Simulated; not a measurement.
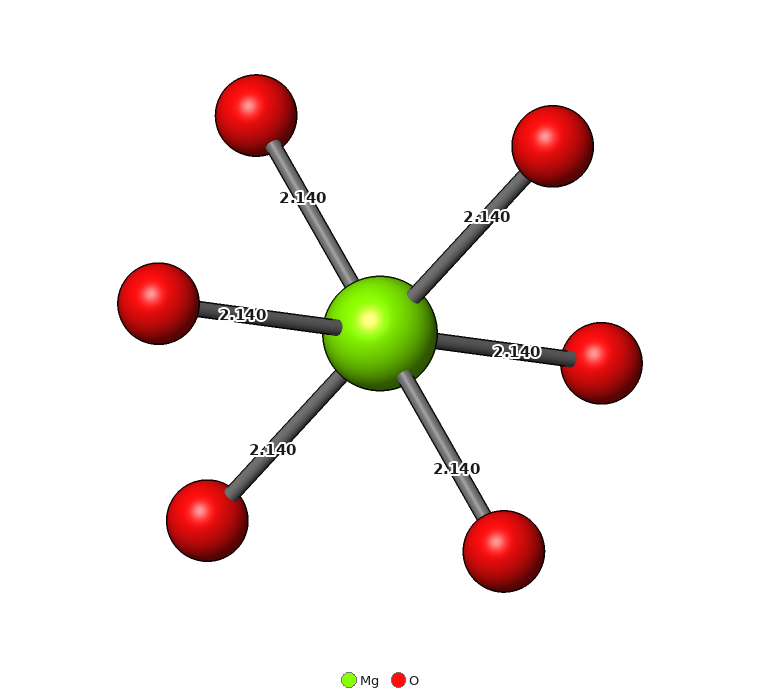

The surroundings of site Mg1 (at 0.000, 0.000, 0.000) in MgO in space group P6_3/mmc, with bond lengths in Å.

Source of the atomic positions: coordinates from a relaxation with DFT, PBE, plane waves, PAW; the starting structure was generated, so it need not be a known form of this composition.

```
Mg O
1.0
     2.95807    0.00000    0.00000
    -1.47903    2.56176    0.00000
     0.00000    0.00000    5.15670
Mg O
2 2
Direct
  0.00000 0.00000 0.00000
  0.00000 0.00000 0.50000
  0.33333 0.66667 0.25000
  0.66667 0.33333 0.75000
```

Bond valence s = exp((R0 − d)/b), R0 fitted to published crystal structures with b = 0.37 Å; R0 in Å: Mg2+–O 1.677.

Calculate the bond-valence sum of Mg1 from the bonds drawn.

6 × 0.286 = 1.72 v.u., against a formal valence of 2: underbonded (bonds long for this ion) by 0.28.

And over the whole structure?

| site | x, y, z | formal valence | bond-valence sum | difference |
| --- | --- | --- | --- | --- |
| Mg1 | 0.000, 0.000, 0.000 | +2 | 1.76 | -0.24 |
| O1 | 0.333, 0.667, 0.250 | −2 | 1.76 | -0.24 |

These sums include all anions within 5 Å. The global instability index (root mean square of the differences over all atoms) is 0.24 v.u.: above 0.2, which by the usual rule of thumb marks a strained structure, or a parameter that doesn't suit the bond. Cells relaxed with PBE tend to have slightly long bonds, which would lower such sums; a cell held at other lengths needn't follow.

The PBE relaxation behind this (4 atoms in its input) took 12 s of wall time on 2 threads of Intel Xeon Platinum 8488C (Sapphire Rapids). Launch command: `dft run input.yaml --threads 2 --pin off --max-ram 2211MiB --backend cpu --events-out ev --progress --plain --runs-dir out`. The host was shared, so the time is rough. The program was a development build.
